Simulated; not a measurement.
**Geometry relaxation, with input and output: LuAsO4 (part 1 of 2)**

The run: geometry relaxation of LuAsO4 (12 atoms in the cell). Method and program: DFT r2SCAN, scalar-relativistic, plane waves, PAW, no spin polarisation.

It belongs to a series of runs on one base structure; here: volume × 0.960. Figures and captions count atoms from 1; the log counts them from 0 in places.

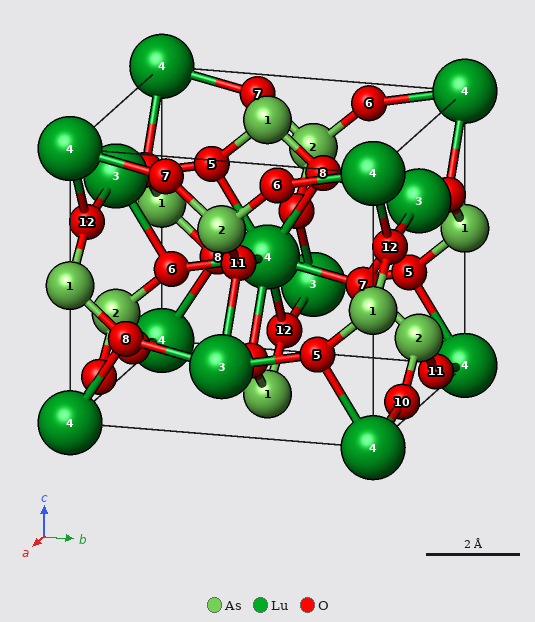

**Figure 1.** The input geometry (ball-and-stick view of the cell 2 times as large as that of the calculation, set on its symmetry axes, seen slightly off an axis; atoms are numbered from 1 in the order of the input).

Input file:
```yaml
crystal:
  lattice:
    - [-3.4268716113, 3.4268716113, 3.0834438093]
    - [3.4268716113, -3.4268716113, 3.0834438093]
    - [3.4268716113, 3.4268716113, -3.0834438093]
  atoms:
    - { symbol: As, position: [0.5, 0.5, 0.0] }
    - { symbol: As, position: [0.25, 0.75, 0.5] }
    - { symbol: Lu, position: [0.75, 0.25, 0.5] }
    - { symbol: Lu, position: [0.0, 0.0, 0.0] }
    - { symbol: O, position: [0.1386721973, 0.3226135291, 0.8160586682] }
    - { symbol: O, position: [0.6113278027, 0.9273864709, 0.6839413318] }
    - { symbol: O, position: [0.2434451391, 0.9273864709, 0.3160586682] }
    - { symbol: O, position: [0.5065548609, 0.3226135291, 0.1839413318] }
    - { symbol: O, position: [0.6773864709, 0.8613278027, 0.1839413318] }
    - { symbol: O, position: [0.0726135291, 0.7565548609, 0.6839413318] }
    - { symbol: O, position: [0.0726135291, 0.3886721973, 0.3160586682] }
    - { symbol: O, position: [0.6773864709, 0.4934451391, 0.8160586682] }
basis:
  ecutwfc: 500
  ecutrho_ratio: 4
kpoints:
  mp_grid: { grid: [4, 4, 4] }
hamiltonian:
  xc: r2scan
scf:
  occupations: { method: gaussian, width: 0.05 }
output:
  forces: true
  stress: true
  eigenvalues: true
relax:
  f_tol: 0.01
  max_steps: 40
  cell: { stress_tol: 0.1, fix: [volume] }
```

Launched with:
```bash
dft run input.yaml --threads 4 --pin off --max-ram 8192MiB --backend cpu --events-out ev --progress --plain --runs-dir out
```

Output:
```
Engine: dft, x86_64-unknown-linux-gnu
Pseudopotentials: kind: paw
Pseudopotential: As, paw, valence charge 15, recommended cutoff 500 eV (meta_gga), As.paw
Pseudopotential: Lu, paw, valence charge 25, recommended cutoff 500 eV (meta_gga), Lu.paw
Pseudopotential: O, paw, valence charge 6, recommended cutoff 500 eV (meta_gga), O.paw
Functional definition: r2SCAN
  parameter k0 = 0.174
  parameter k1 = 0.065
  parameter a1 = 4.9479
  exchange = r2scan_x(k0 = k0, k1 = k1, a1 = a1)
  correlation = r2scan_c
Crystal: 12 atoms, lattice volume = 144.841 Å³
Basis set: ecut = 500 eV, 3731 PW (Γ), exchange–correlation on 180×180×180 points (64 copies of the dense FFT grid, shifted against one another)
Bands: 77, of which v1, the nominal top of the filled ones, is band 64 counted from 1 (63 counted from 0)
Symmetry: 16 space group operations
Space group: I41/amd (ITA 141), of the structure as read, at distance tolerance 5.3e-5 Å
k-points: 13 of 64
Non-local potential: As, projectors of the file, l = 0: 2, l = 1: 2, l = 2: 3, l = 3: 1
Non-local potential: Lu, projectors of the file, l = 0: 3, l = 1: 2, l = 2: 2, l = 3: 3
Non-local potential: O, projectors of the file, l = 0: 2, l = 1: 2, l = 2: 1
PAW form: soft (Blöchl's): semilocal exchange-correlation on the pseudo side does not see the compensation charge
PAW frozen core: As, regenerated for the run's functional (the file was generated under x = pbe(κ = 0.804, μ = 0.2195149727645171), c = pbe(β = 0.06672455060314922))
PAW frozen core: Lu, regenerated for the run's functional (the file was generated under x = pbe(κ = 0.804, μ = 0.2195149727645171), c = pbe(β = 0.06672455060314922))
PAW frozen core: O, regenerated for the run's functional (the file was generated under x = pbe(κ = 0.804, μ = 0.2195149727645171), c = pbe(β = 0.06672455060314922))
PAW one-centre angular grid: As, 590 points (default); XC on 160 Gauss nodes
PAW one-centre angular grid: Lu, 974 points (default); XC on 160 Gauss nodes
PAW one-centre angular grid: O, 302 points (default); XC on 160 Gauss nodes
Initial density: superposition of atomic densities (neutral atoms: chi_scale 0, normalization atom), corrected by the library's trained network
Initial wavefunctions: pseudopotential atomic-orbital guess
Functional: x = r2scan, c = r2scan; τ floored in thin density (d = 2e-4 eV/Å³)
SCF iter   1: F=—  HF=-43775.131496 eV  |F-HF|=—  |Δ(HF+E_count)|=         —  Δρ=9.24e-3  dr2=7.54e-2  dr2_τ=7.40e-1  ethr=1.77e-3  ⟨swp⟩=5.5  Hψ=4079  notcnv=0  defer=23
preconditioner: auto → Resta (q_TF=auto, 2.673 Å⁻¹)  ε∞=3.7  [insulator: Δε(μ)=5.055 eV  Ē_g=20.910 eV  σ=0.050 eV  W_gap=1.00  n_scr=46 (ndim 8)  ℏωp=34.4 eV  f_vac=0.105  D(μ)=0.00/eV (n_scr^D=0)  ε∞_Penn≈3.7]
SCF iter   2: F=—  HF=-43775.315457 eV  |F-HF|=—  |Δ(HF+E_count)|=   1.84e-1  Δρ=6.30e-3  dr2=2.93e-2  dr2_τ=7.16e-3  ethr=5.89e-5  ⟨swp⟩=3.0  Hψ=2367  notcnv=0  defer=75
SCF iter   3: F=—  HF=-43775.296020 eV  |F-HF|=—  |Δ(HF+E_count)|=   1.94e-2  Δρ=4.00e-3  dr2=1.00e-2  dr2_τ=9.71e-4  ethr=2.29e-5  ⟨swp⟩=2.1  Hψ=1853  notcnv=0  defer=75
SCF iter   4: F=—  HF=-43775.296619 eV  |F-HF|=—  |Δ(HF+E_count)|=   5.99e-4  Δρ=5.72e-4  dr2=2.88e-4  dr2_τ=6.48e-5  ethr=7.84e-6  ⟨swp⟩=2.0  Hψ=1989  notcnv=0  defer=75
SCF iter   5: F=—  HF=-43775.296673 eV  |F-HF|=—  |Δ(HF+E_count)|=   5.37e-5  Δρ=1.28e-4  dr2=1.70e-5  dr2_τ=2.37e-6  ethr=2.25e-7  ⟨swp⟩=2.0  Hψ=1709  notcnv=0  defer=75
SCF iter   6: F=—  HF=-43775.296845 eV  |F-HF|=—  |Δ(HF+E_count)|=   1.72e-4  Δρ=4.79e-5  dr2=3.06e-6  dr2_τ=3.29e-7  ethr=1.33e-8  ⟨swp⟩=2.0  Hψ=1754  notcnv=0  defer=75
SCF iter   7: F=—  HF=-43775.296846 eV  |F-HF|=—  |Δ(HF+E_count)|=   8.53e-7  Δρ=1.81e-5  dr2=3.90e-7  dr2_τ=5.79e-8  ethr=2.39e-9  ⟨swp⟩=2.0  Hψ=1758  notcnv=0  defer=75
SCF iter   8: F=-43775.296846 eV  HF=-43775.296846 eV  |F-HF|=2.14e-8  |Δ(HF+E_count)|=   2.48e-8  Δρ=5.42e-6  dr2=4.78e-8  dr2_τ=3.39e-9  ethr=7.81e-11  ⟨swp⟩=11.4  Hψ=5112  notcnv=0
SCF 1 converged in 8 iterations: F = -43775.296846 eV  dr2 = 4.78e-8
  greatest PAW one-centre occupation: 1.000 electrons in one spin orbital (limit 2), on the As atom at site 1 (counted from 0), in its partial waves of l = 2
relax step   1: F+E_penalty+E_count = -43775.29684625 eV  Δ(F+E_penalty+E_count) = +0.000e0 eV  max|allowed force component| = 2.499e-1 eV/Å  Δτ_max = 0.0000 Å  P = +7.569 GPa  Ω = 144.841 Å³  fix = [volume]  reactions: volume +7.569 GPa  (8 SCF iters, dr2 threshold 1.00e-7 eV, accepted)
Basis set: ecut = 500 eV, 3699 PW (Γ), exchange–correlation on 180×180×180 points (64 copies of the dense FFT grid, shifted against one another)
Initial density: handed on by an earlier stage of this run
Initial wavefunctions: those handed on with the density
iter 1 solved again at ethr=7.13e-7 eV; its pass at ethr=3.10e-3 eV (dr2=9.12e-4 eV) is discarded
SCF iter   1: F=—  HF=-43775.303213 eV  |F-HF|=—  |Δ(HF+E_count)|=         —  Δρ=1.07e-3  dr2=9.37e-4  dr2_τ=6.47e-3  ethr=7.13e-7  ⟨swp⟩=3.2  Hψ=3687  notcnv=0
preconditioner: auto → Resta (q_TF=auto, 2.673 Å⁻¹)  ε∞=3.7  [insulator: Δε(μ)=4.943 eV  Ē_g=20.742 eV  σ=0.050 eV  W_gap=1.00  n_scr=46 (ndim 8)  ℏωp=34.4 eV  f_vac=0.108  D(μ)=0.00/eV (n_scr^D=0)  ε∞_Penn≈3.7]
SCF iter   2: F=—  HF=-43775.303376 eV  |F-HF|=—  |Δ(HF+E_count)|=   1.63e-4  Δρ=4.50e-4  dr2=1.48e-4  dr2_τ=1.76e-5  ethr=7.13e-7  ⟨swp⟩=2.0  Hψ=1598  notcnv=0
SCF iter   3: F=—  HF=-43775.303368 eV  |F-HF|=—  |Δ(HF+E_count)|=   7.69e-6  Δρ=1.40e-4  dr2=1.45e-5  dr2_τ=1.98e-6  ethr=1.16e-7  ⟨swp⟩=2.0  Hψ=1494  notcnv=0
SCF iter   4: F=—  HF=-43775.303371 eV  |F-HF|=—  |Δ(HF+E_count)|=   2.62e-6  Δρ=6.00e-5  dr2=3.40e-6  dr2_τ=5.02e-7  ethr=1.14e-8  ⟨swp⟩=2.0  Hψ=1833  notcnv=0
SCF iter   5: F=-43775.303368 eV  HF=-43775.303368 eV  |F-HF|=3.47e-8  |Δ(HF+E_count)|=   3.12e-6  Δρ=2.52e-5  dr2=6.09e-7  dr2_τ=5.30e-8  ethr=9.37e-10  ⟨swp⟩=9.5  Hψ=5811  notcnv=0
SCF 2 converged in 5 iterations: F = -43775.303368 eV  dr2 = 6.09e-7
relax step   2: F+E_penalty+E_count = -43775.30336790 eV  Δ(F+E_penalty+E_count) = -6.522e-3 eV  max|allowed force component| = 8.683e-2 eV/Å  Δτ_max = 0.0040 Å  P = +7.053 GPa  Ω = 144.841 Å³  energy of the carried Pulay correction = +3.262e-17 eV  fix = [volume]  reactions: volume +7.053 GPa  (5 SCF iters, dr2 threshold 1.20e-6 eV, accepted)
iter 1 solved again at ethr=2.22e-7 eV; its pass at ethr=3.10e-3 eV (dr2=2.84e-4 eV) is discarded
SCF iter   1: F=—  HF=-43775.304258 eV  |F-HF|=—  |Δ(HF+E_count)|=         —  Δρ=5.88e-4  dr2=2.94e-4  dr2_τ=1.94e-3  ethr=2.22e-7  ⟨swp⟩=2.8  Hψ=3927  notcnv=0
preconditioner: auto → Resta (q_TF=auto, 2.673 Å⁻¹)  ε∞=3.7  [insulator: Δε(μ)=4.911 eV  Ē_g=20.729 eV  σ=0.050 eV  W_gap=1.00  n_scr=46 (ndim 8)  ℏωp=34.4 eV  f_vac=0.107  D(μ)=0.00/eV (n_scr^D=0)  ε∞_Penn≈3.7]
SCF iter   2: F=—  HF=-43775.304343 eV  |F-HF|=—  |Δ(HF+E_count)|=   8.52e-5  Δρ=2.57e-4  dr2=5.18e-5  dr2_τ=5.37e-6  ethr=2.22e-7  ⟨swp⟩=2.0  Hψ=1606  notcnv=0
SCF iter   3: F=—  HF=-43775.304341 eV  |F-HF|=—  |Δ(HF+E_count)|=   2.72e-6  Δρ=7.96e-5  dr2=5.36e-6  dr2_τ=7.06e-7  ethr=4.05e-8  ⟨swp⟩=2.0  Hψ=1529  notcnv=0
SCF iter   4: F=—  HF=-43775.304341 eV  |F-HF|=—  |Δ(HF+E_count)|=   7.70e-7  Δρ=3.58e-5  dr2=1.25e-6  dr2_τ=1.83e-7  ethr=4.19e-9  ⟨swp⟩=2.0  Hψ=1833  notcnv=0
SCF iter   5: F=-43775.304340 eV  HF=-43775.304340 eV  |F-HF|=1.13e-8  |Δ(HF+E_count)|=   1.06e-6  Δρ=1.58e-5  dr2=2.25e-7  dr2_τ=1.97e-8  ethr=3.68e-10  ⟨swp⟩=10.2  Hψ=5896  notcnv=0
SCF 3 converged in 5 iterations: F = -43775.304340 eV  dr2 = 2.25e-7
relax step   3: F+E_penalty+E_count = -43775.30434040 eV  Δ(F+E_penalty+E_count) = -9.725e-4 eV  max|allowed force component| = 2.745e-3 eV/Å  Δτ_max = 0.0021 Å  P = +6.774 GPa  Ω = 144.841 Å³  energy of the carried Pulay correction = -4.893e-17 eV  fix = [volume]  reactions: volume +6.774 GPa  (5 SCF iters, dr2 threshold 4.71e-7 eV, accepted)
Initial wavefunctions: pseudopotential atomic-orbital guess (no wavefunctions were taken with the density)
iter 1 solved again at ethr=6.79e-8 eV; its pass at ethr=3.10e-3 eV (dr2=8.69e-5 eV) is discarded
SCF iter   1: F=—  HF=-43775.304216 eV  |F-HF|=—  |Δ(HF+E_count)|=         —  Δρ=3.36e-5  dr2=2.74e-7  dr2_τ=9.41e-8  ethr=6.79e-8  ⟨swp⟩=4.0  Hψ=6921  notcnv=0
preconditioner: auto → Resta (q_TF=auto, 2.673 Å⁻¹)  ε∞=3.7  [insulator: Δε(μ)=4.910 eV  Ē_g=20.730 eV  σ=0.050 eV  W_gap=1.00  n_scr=46 (ndim 8)  ℏωp=34.4 eV  f_vac=0.107  D(μ)=0.00/eV (n_scr^D=0)  ε∞_Penn≈3.7]
SCF iter   2: F=—  HF=-43775.304379 eV  |F-HF|=—  |Δ(HF+E_count)|=   1.63e-4  Δρ=1.79e-5  dr2=1.01e-7  dr2_τ=1.37e-7  ethr=2.14e-10  ⟨swp⟩=2.0  Hψ=1833  notcnv=0
SCF iter   3: F=—  HF=-43775.304379 eV  |F-HF|=—  |Δ(HF+E_count)|=   4.09e-7  Δρ=4.74e-6  dr2=2.04e-8  dr2_τ=5.21e-9  ethr=7.85e-11  ⟨swp⟩=2.0  Hψ=1832  notcnv=0
SCF iter   4: F=—  HF=-43775.304379 eV  |F-HF|=—  |Δ(HF+E_count)|=   1.75e-8  Δρ=1.86e-6  dr2=2.51e-9  dr2_τ=1.53e-9  ethr=1.60e-11  ⟨swp⟩=2.2  Hψ=1837  notcnv=0
SCF iter   5: F=-43775.304379 eV  HF=-43775.304379 eV  |F-HF|=1.31e-10  |Δ(HF+E_count)|=   4.06e-9  Δρ=5.98e-7  dr2=2.42e-10  dr2_τ=1.37e-10  ethr=1.00e-12  ⟨swp⟩=4.9  Hψ=4656  notcnv=0
SCF 4 converged in 5 iterations: F = -43775.304379 eV  dr2 = 2.42e-10
relax step   4: F+E_penalty+E_count = -43775.30437920 eV  Δ(F+E_penalty+E_count) = -3.880e-5 eV  max|allowed force component| = 2.871e-3 eV/Å  Δτ_max = 0.0000 Å  P = +6.773 GPa  Ω = 144.841 Å³  fix = [volume]  reactions: volume +6.773 GPa  stress off target by 5.98e-3 GPa on what of the cell is left free  SCF on the basis re-selected at this cell (its energy is not comparable with the rows above)  (5 SCF iters)
```

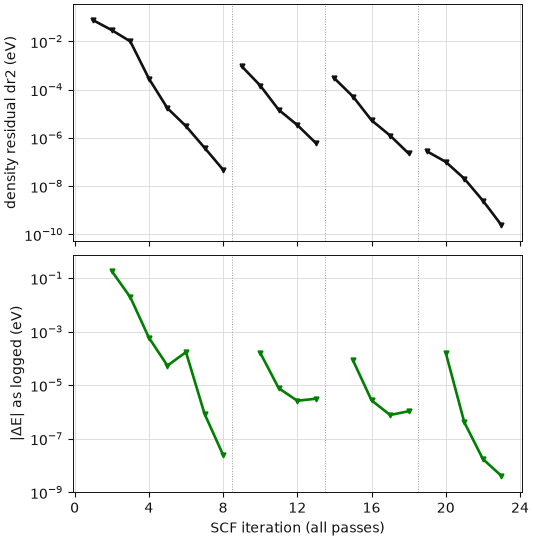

**Figure 2.** Convergence of the self-consistent field: density residual dr2 and size of the energy change against the SCF iteration. The dotted lines part the SCF passes of the relaxation: geometry steps, rejected trials and re-solves on a re-selected basis. The passes take 8, 5, 5 and 5 iterations.

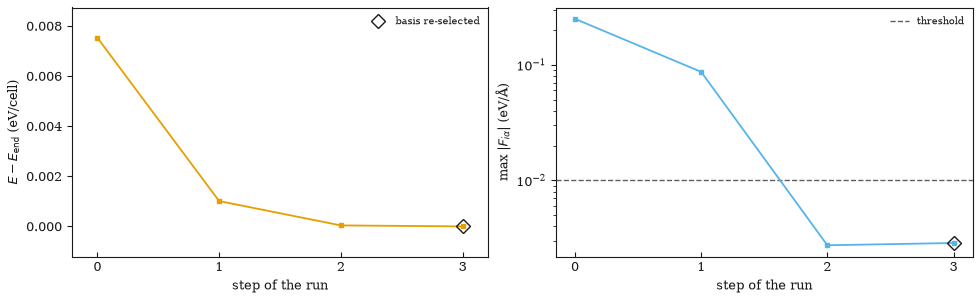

**Figure 3.** Progress of the relaxation, step by step (the first geometry is step 0 here and step 1 in the log). The largest moves relative to the cell, 0.006 Å, are those of 8 atoms (O5, O6, O7, O8 and others). As and Lu stay in place. Among the contacts that change: Lu3–O12 2.212 → 2.204 Å, Lu3–O10 2.355 → 2.361 Å, As1–O12 1.669 → 1.675 Å. The space group stays I4_1/amd (No. 141). The energy falls by 7.5 meV per cell of the calculation in 2 geometry steps. The largest force component goes from 0.25 to 0.0029 eV/Å. The pressure goes from 7.57 to 6.77 GPa. A last SCF at the same geometry on a re-selected plane-wave basis shifts the energy by next to nothing (0.0 meV per cell of the calculation). (Atoms are counted from 1 in the order of the input.)

```
basis re-selected at this cell: Δ(F+E_penalty+E_count) = -3.880e-5 eV, ΔP = -0.001 GPa vs the last step (what re-selecting the basis moved, of the pressure what is left beyond the Pulay correction that the steps carried, after the strain that the cell walked since its last selection, with what the two solves' SCF thresholds leave and, on support functions, any second-order correction that the steps lacked; it is no measure of the basis error at this ecutwfc). This SCF's stress stands 5.98e-3 GPa from its target on what of the cell is left free (relax.cell.stress_tol is 1.00e-1 GPa) and its largest allowed force component is 2.87e-3 eV/Å (relax.f_tol is 1.00e-2 eV/Å): within both
SCF converged after 5 iterations
Free energy (F): -43775.304379 eV
Harris-Foulkes:  -43775.304379 eV  (|F-HF|=1.31e-10)
Internal energy: -43775.304379 eV  (E = F + TS)
E sigma→0 (E₀):  -43775.304379 eV
Fermi energy:    11.006100 eV
--- Per-component energies (eV) ---
  E_band       = -597.249434
  E_kinetic    = 2469.151088
  E_local      = -20381.952270  (includes V_loc(G=0)·N_el)
  E_nonlocal   = 197.417462
  E_hartree    = 8891.284164
  E_xc         = -1166.894250
  E_vxc        = -1603.817647  (∫ρ·V_xc dr)
  E_paw        = -19760.794007  (= ΣΔE_a)
  E_vpaw       = 843.063969  (= ΣTr[D̂ρ^β])
  E_aug_tail   = 0.008192  (compensation charges beyond the density's cutoff)
  E_vtau       = 96.311621  (kinetic-family band-sum trace: ∫τ·v_τ [+ j·A + Jᵃ·Aᵃ] dr)
  E_ewald      = -14021.709461
  E_core_change = -1.815297  (= ΣΔE_core)
  E_smearing   = -0.000000  (= −TS)
  E_closure    = 0.000000  (closes the sum)
  Σ components = -43775.304379   (vs F -43775.304379, Δ=0.00e0)
```

The r2SCAN fixed-volume relaxation behind this (12 atoms in its input) took 19 s of wall time on 4 threads of Intel Xeon Platinum 8488C (Sapphire Rapids), with a peak memory of 1.1 GiB. The host was shared, and the program was a development build.
